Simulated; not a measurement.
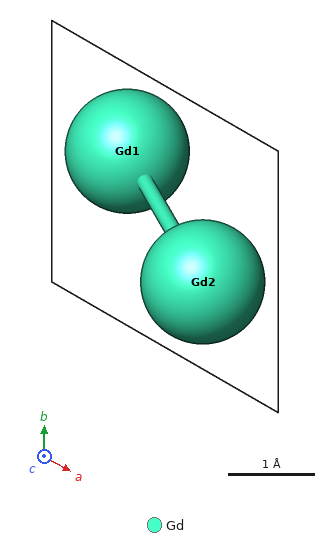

**Figure 1.** The input geometry (ball-and-stick view of the cell of the calculation, along the c axis; atoms are numbered from 1 in the order of the input). An atom can appear more than once, as a periodic image. Near neighbours in the periodic cell (some may lie outside the picture): Gd has 12 Gd at 3.04 to 3.07 Å.

Gd: band-structure calculation

- system: Gd (P6₃/mmc, 2 atoms in the cell)
- method: DFT, PBE, all-electron LAPW, scalar-relativistic, spin-polarised

It belongs to a series of runs on one base structure; here: volume scaled by 0.6, LAPW. Figures and captions count atoms from 1; the log counts them from 0 in places.

Input file
```yaml
crystal:
  lattice:
    - [3.0427639055, 0.0, 0.0]
    - [-1.5213819527, 2.6351108399, 0.0]
    - [0.0, 0.0, 5.0332204254]
  atoms:
    - { symbol: Gd, position: [0.3333333333, 0.6666666667, 0.25], spin: 7.0 }
    - { symbol: Gd, position: [0.6666666667, 0.3333333333, 0.75], spin: 7.0 }
magnetization:
  spin_polarized: true
kpoints:
  mp_grid: { grid: [12, 12, 7] }
  band_path:
    path:
      - [0.0, 0.0, 0.0]
      - [0.5, 0.0, 0.0]
      - [0.3333333333, 0.3333333333, 0.0]
      - [0.0, 0.0, 0.0]
      - [0.0, 0.0, 0.5]
      - [0.5, 0.0, 0.5]
      - [0.3333333333, 0.3333333333, 0.5]
      - [0.0, 0.0, 0.5]
      - [0.5, 0.0, 0.5]
    npoints: 8
scf:
  occupations: { method: fermi_dirac, width: 0.05 }
hamiltonian:
  xc: pbe
  pseudopotentials: { kind: all_electron, lapw: { basis_error: 0.001 } }
output:
  forces: true
  stress: true
  eigenvalues: true
  populations: true
  dos: { projected: true, de: 0.2, e_range: [-14, 8] }
```

Run on 1 thread of Arm Neoverse V2, 112 GiB of memory available, shared host.

Launched with:
```bash
dft run input.yaml --threads 1 --pin off --max-ram 3072MiB --backend cpu --events-out ev --progress --plain --runs-dir out
```

Output
```
Gd: projections on atomic orbitals take those of the free atom 1s2 2s2 2p6 3s2 3p6 3d10 4s2 4p6 4d10 4f7 5s2 5p6 5d1 6s2, of charge +0.00 (hamiltonian.pseudopotentials.projection_atoms)
LAPW: plane waves up to 7.845 Å⁻¹, error target 1.0e-3 eV per atom; small_component_spin mean_spin; Gd in spheres of 1.521 Å, 34 of its electrons in bands, Dirac shells [] (how accurate: hamiltonian.pseudopotentials.lapw.basis_error, Limitations)
Engine: dft, aarch64-unknown-linux-gnu
Pseudopotentials: kind: all_electron
Pseudopotential: Gd, LAPW, valence charge 34, lapw/all_electron/scalar/gaussian/Gd, Koelling and Harmon's equation, gaussian nucleus
Functional definition: PBE
  parameter kappa = 0.804
  parameter beta = 0.06672455060314922
  exchange = pbe_x(kappa = kappa, mu = beta*pi^2/3)
  correlation = pbe_c(beta = beta)
Crystal: 2 atoms, lattice volume = 40.356 Å³
Basis set: ecut = 234.45947587132684 eV, 313 PW (Γ), exchange–correlation at level 2
Bands: 50, of which v1, the nominal top of the filled ones, is band 34 counted from 1 (33 counted from 0)
Symmetry: 24 space group operations
Space group: P63/mmc (ITA 194), of the structure as read, at distance tolerance 3.4e-5 Å
Magnetic group: BNS 194.263 (UNI 1493), of the structure as read, at distance tolerance 3.4e-5 Å
k-points: 76 of 1008
Non-local potential: Gd, projectors of the file, none
Initial density: superposition of atomic densities (chi_scale 0.1, normalization cell)
Starting moments: Σ|m| = 14 μB on 2 of 2 sites
Initial wavefunctions: plane waves of lowest kinetic energy (no species holds an atomic orbital)
Functional: x = pbe(κ = 0.804, μ = 0.2195149727645171), c = pbe(β = 0.06672455060314922)
iter 1 solved again at ethr=3.07e-5 eV; its pass at ethr=1.00e-1 eV (dr2=2.09e-2 eV) is discarded
SCF iter   1: F=—  HF=-613384.495781 eV  |F-HF|=—  |Δ(HF+E_count)|=         —  Δρ=4.55e-3 (↑4.55e-3 ↓4.01e-3)  dr2=2.10e-2  dr2_m=9.82e-4  M=14.099 μB ∫|m|=14.099 μB  β_m=0.30  ethr=3.07e-5  ⟨swp⟩=3.2  Hψ=49014  notcnv=0
Mixer restart at iter 1: flushing history
preconditioner: auto → Kerker (q_TF=auto, 2.976 Å⁻¹)  [metal: Δε(μ)=0.004 eV  Ē_g=13.539 eV  σ=0.050 eV  W_gap=0.02  n_scr=22 (ndim 8)  ℏωp=33.1 eV  f_vac=0.000  D(μ)=2.51/eV (n_scr^D=22)]
spin=Collinear: Kerker preconditioning applied to the charge; magnetization (m = ρ↑ − ρ↓) channel mixes plain (no charge-response kernel on spin).
SCF iter   2: F=—  HF=-613384.463492 eV  |F-HF|=—  |Δ(HF+E_count)|=   3.23e-2  Δρ=3.45e-3 (↑3.45e-3 ↓3.11e-3)  dr2=1.26e-2  dr2_m=7.22e-4  M=14.121 μB ∫|m|=14.121 μB  β_m=0.45  ethr=3.07e-5  ⟨swp⟩=2.0  Hψ=21650  notcnv=0
SCF iter   3: F=—  HF=-613384.459911 eV  |F-HF|=—  |Δ(HF+E_count)|=   3.58e-3  Δρ=1.98e-3 (↑1.98e-3 ↓1.78e-3)  dr2=4.40e-3  dr2_m=2.64e-4  M=14.150 μB ∫|m|=14.150 μB  β_m=0.48  ethr=1.85e-5  ⟨swp⟩=2.0  Hψ=21669  notcnv=0
SCF iter   4: F=—  HF=-613384.462727 eV  |F-HF|=—  |Δ(HF+E_count)|=         —  Δρ=1.06e-3 (↑1.06e-3 ↓9.45e-4)  dr2=1.35e-3  dr2_m=7.87e-5  M=14.169 μB ∫|m|=14.169 μB  β_m=0.74  ethr=6.47e-6  ⟨swp⟩=2.0  Hψ=21660  notcnv=0
the basis was enlarged: its passes take 931.5 KiB over the memory plan, 2 of 2 planned eigensolver slots
iter 5 solved again at ethr=7.89e-8 eV; its pass at ethr=1.98e-6 eV (dr2=5.37e-5 eV) is discarded
SCF iter   5: F=—  HF=-613384.465929 eV  |F-HF|=—  |Δ(HF+E_count)|=   3.20e-3  Δρ=1.86e-4 (↑1.86e-4 ↓1.61e-4)  dr2=5.43e-5  dr2_m=6.04e-7  M=14.182 μB ∫|m|=14.182 μB  β_m=0.87  ethr=7.89e-8  ⟨swp⟩=2.0  Hψ=36411  notcnv=0
SCF iter   6: F=—  HF=-613384.466315 eV  |F-HF|=—  |Δ(HF+E_count)|=   3.86e-4  Δρ=9.18e-5 (↑9.18e-5 ↓8.27e-5)  dr2=3.14e-6  dr2_m=1.92e-6  M=14.180 μB ∫|m|=14.180 μB  β_m=0.94  ethr=7.89e-8  ⟨swp⟩=2.9  Hψ=22087  notcnv=0
SCF iter   7: F=—  HF=-613384.466336 eV  |F-HF|=—  |Δ(HF+E_count)|=   2.12e-5  Δρ=4.36e-5 (↑4.36e-5 ↓3.63e-5)  dr2=1.74e-6  dr2_m=2.49e-7  M=14.175 μB ∫|m|=14.175 μB  β_m=0.97  ethr=4.62e-9  ⟨swp⟩=3.0  Hψ=22106  notcnv=0
SCF iter   8: F=—  HF=-613384.466335 eV  |F-HF|=—  |Δ(HF+E_count)|=   6.70e-7  Δρ=5.92e-6 (↑5.92e-6 ↓5.81e-6)  dr2=1.43e-8  dr2_m=8.48e-9  M=14.175 μB ∫|m|=14.175 μB  β_m=0.94  ethr=2.55e-9  ⟨swp⟩=3.0  Hψ=22171  notcnv=0
SCF iter   9: F=—  HF=-613384.466336 eV  |F-HF|=—  |Δ(HF+E_count)|=   3.87e-7  Δρ=2.93e-6 (↑2.49e-6 ↓2.93e-6)  dr2=8.42e-9  dr2_m=4.64e-10  M=14.174 μB ∫|m|=14.174 μB  β_m=0.97  ethr=2.11e-11  ⟨swp⟩=3.0  Hψ=23183  notcnv=0
SCF iter  10: F=-613384.466336 eV  HF=-613384.466336 eV  |F-HF|=2.44e-9  |Δ(HF+E_count)|=   7.60e-8  Δρ=1.51e-6 (↑1.51e-6 ↓1.41e-6)  dr2=2.98e-9  dr2_m=1.82e-10  M=14.174 μB ∫|m|=14.174 μB  ethr=1.24e-11  ⟨swp⟩=3.0  Hψ=22170  notcnv=0
SCF 1 converged in 10 iterations: F = -613384.466336 eV  dr2 = 2.98e-9
```

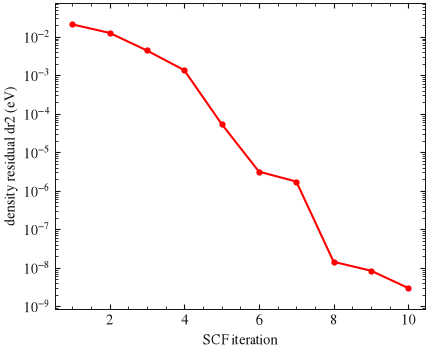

**Figure 2.** Convergence of the self-consistent field: density residual dr2 against the SCF iteration. The residual falls at every step.

```
NSCF: frozen V_eff on 65 k-points
SCF converged after 10 iterations
Magnetization: 14.1741 μB (41.0870 up, 26.9130 down)
Absolute magnetization: 14.1741 μB (∫|ρ↑−ρ↓|)
Spin contamination: 0.0498 ħ² per cell (⟨S²⟩ above its minimum at these occupations)
Per-site moments (μB) at R_I (Å): [(7.023811286196025, 1.521381930085015), (7.023811286196025, 1.521381930085015)]
Free energy (F): -613384.466336 eV
Harris-Foulkes:  -613384.466336 eV  (|F-HF|=2.44e-9)
Internal energy: -613384.444609 eV  (E = F + TS)
E sigma→0 (E₀):  -613384.455472 eV
Entropy (-TS):   -0.021727 eV (-10.864 meV/atom)
Fermi energy:    24.217018 eV
--- Per-component energies (eV) ---
  E_band       = -4846.251256
  E_kinetic    = 666768.777981
  E_xc         = -13618.743091
  E_electrostatic = -1266534.479499  (all electrons and nuclei)
  E_smearing   = -0.021727  (= −TS)
  E_closure    = 0.000000  (closes the sum)
  E_atoms      = -613358.357627  (free atoms, spherical and without spin; not in F)
  Σ components = -613384.466336   (vs F -613384.466336, Δ=0.00e0)
  Basis errors (estimates in eV, not in F): energy 2.3e-4 per atom: plane waves 1.8e-4 (9.0e-5 summed), levels above the bands 1.8e-97, relativity 2.3e-7, radial functions 5.1e-5, core shells 5.1e-7; eigenvalues (radial functions only) 1.8e-6; not estimated: angular momenta, meshes, grids; target (lapw.basis_error) 1.0e-3; muffin-tin radii Gd 1.521 Å
--- Forces (eV/Å), atoms counted from 1 ---
  atom   1  Gd     0.00000000     0.00000000     0.00000000
  atom   2  Gd    -0.00000000    -0.00000000    -0.00000000
  max |Σ_I F_I| component: 1.85e-17 eV/Å
--- Stress (GPa, compression-positive) ---
       35.005850       0.000000       0.000000
        0.000000      35.005850       0.000000
        0.000000       0.000000      34.746991
  P = ⅓ Tr σ = 34.9196 GPa (349.196 kbar)
--- Band table (eV; the first three rows and the last of 152) ---
  k-point 0 ↑: bands = ["-246.8307", "-246.8307", "-246.8165", "-246.8165", "-246.8165", "-246.8165", "-118.3468", "-118.3467", "-118.3414", "-118.3414", "-118.3413", "-118.3413", "-118.3336", "-118.3336", "-118.3336", "-118.3336", "-20.5157", "-20.0744", "0.6336", "3.1917", "3.1917", "3.4938", "3.5341", "3.5341", "19.2615", "20.1095", "20.1207", "20.1776", "20.3742", "20.3742", "20.4494", "20.4494", "20.4580", "20.4580", "20.5056", "20.6196", "20.6196", "20.7070", "20.7194", "21.1531", "25.7232", "25.9675", "25.9675", "26.9957", "26.9957", "28.3608", "28.4257", "28.4257", "31.7938", "31.7938"]
  k-point 1 ↑: bands = ["-246.8307", "-246.8307", "-246.8165", "-246.8165", "-246.8165", "-246.8165", "-118.3468", "-118.3467", "-118.3414", "-118.3414", "-118.3413", "-118.3413", "-118.3336", "-118.3336", "-118.3336", "-118.3336", "-20.4948", "-20.0973", "0.7548", "3.2082", "3.2082", "3.3231", "3.5167", "3.5167", "19.5218", "20.1013", "20.1033", "20.2090", "20.3549", "20.3549", "20.4320", "20.4320", "20.4842", "20.4848", "20.4848", "20.6395", "20.6395", "20.7076", "20.7188", "21.2291", "25.5866", "25.8703", "25.8703", "26.8264", "26.8264", "27.8773", "28.7744", "28.7744", "31.8849", "31.8849"]
  k-point 2 ↑: bands = ["-246.8307", "-246.8307", "-246.8165", "-246.8165", "-246.8165", "-246.8165", "-118.3468", "-118.3468", "-118.3414", "-118.3414", "-118.3413", "-118.3413", "-118.3336", "-118.3336", "-118.3336", "-118.3336", "-20.4359", "-20.1609", "1.1028", "2.8670", "3.2547", "3.2547", "3.4682", "3.4682", "20.0824", "20.0848", "20.1508", "20.3156", "20.3349", "20.3349", "20.3864", "20.3864", "20.4352", "20.5492", "20.5492", "20.6629", "20.6629", "20.7093", "20.7170", "21.3852", "25.2972", "25.7512", "25.7512", "26.4407", "26.4407", "26.7796", "29.6137", "29.6137", "31.9163", "31.9163"]
  k-point 75 ↓: bands = ["-240.9597", "-240.9597", "-240.9533", "-240.9533", "-240.9533", "-240.9533", "-112.5294", "-112.5294", "-112.5279", "-112.5278", "-112.5278", "-112.5278", "-112.5242", "-112.5242", "-112.5242", "-112.5242", "-16.8477", "-16.8477", "3.2269", "3.2269", "3.6755", "3.9014", "5.2897", "5.2897", "23.3369", "23.3369", "23.4583", "24.2246", "25.2458", "25.2458", "25.3125", "25.3125", "25.3453", "25.4106", "25.6347", "25.6347", "25.8107", "25.8107", "26.0863", "26.0863", "26.1538", "26.2060", "27.4946", "27.4946", "29.0244", "29.4882", "33.3422", "33.3422", "37.8761", "37.8761"]
--- Löwdin populations: 2 sites ---
  site symbol       q [e]    m [muB]
     0     Gd     63.9819     7.0946
     1     Gd     63.9819     7.0946
  spilling = 0.000283 (of n_electrons = 128.000000)
```

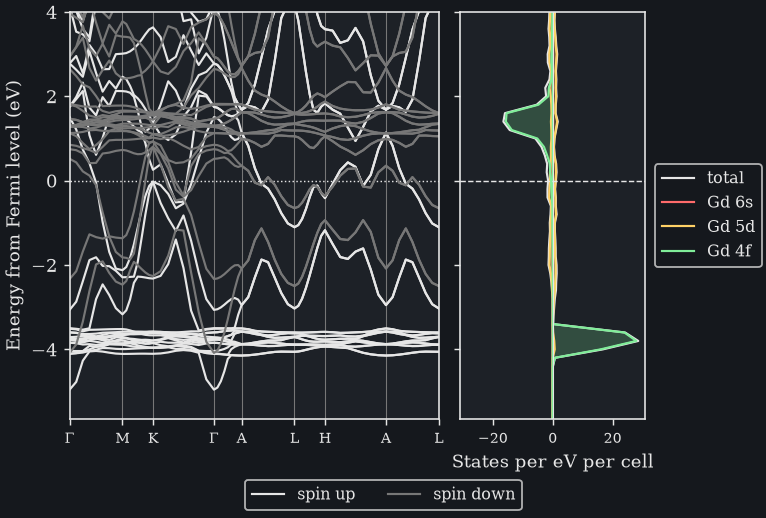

**Figure 3.** Band structure along Γ–M–K–Γ–A–L–H–A–L and density of states (projected on atomic shells), with energies from the Fermi level. Bands cross the Fermi level: a metal at this level of theory.

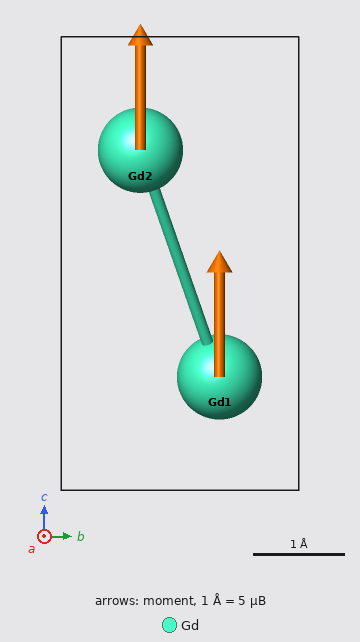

**Figure 4.** Magnetic moments of the sites as orange arrows (ball-and-stick view of the cell of the calculation, along the a axis; atoms are numbered from 1 in the order of the input); small moments hardly show. The run is collinear, so the axis drawn is arbitrary. Site moments: Gd1, Gd2 (7.02 μB). They are counted near the atoms and needn't add up to the moment of the cell.

Results in brief

| quantity | value |
| --- | --- |
| outcome | converged |
| space group (tolerance 0.01 Å) | P6₃/mmc (194) |
| electrons in bands | 68 |
| free energy | −613384.4663 eV |
| Fermi energy | 24.217 eV |
| net moment of the cell | 14.17 μB |
| integrated absolute moment | 14.17 μB |
| pressure | 34.92 GPa |
| electronic character | metal |
| largest force (length of the vector) | under 0.001 eV/Å |
| wall time | 1.7 min |
| peak memory | 0.71 GiB |

Remarks

The electronic state found may not be the lowest one. The program warns: another magnetic order may lie lower. The cell is under a pressure of 35 GPa at this level, so it is not at its volume of zero pressure.
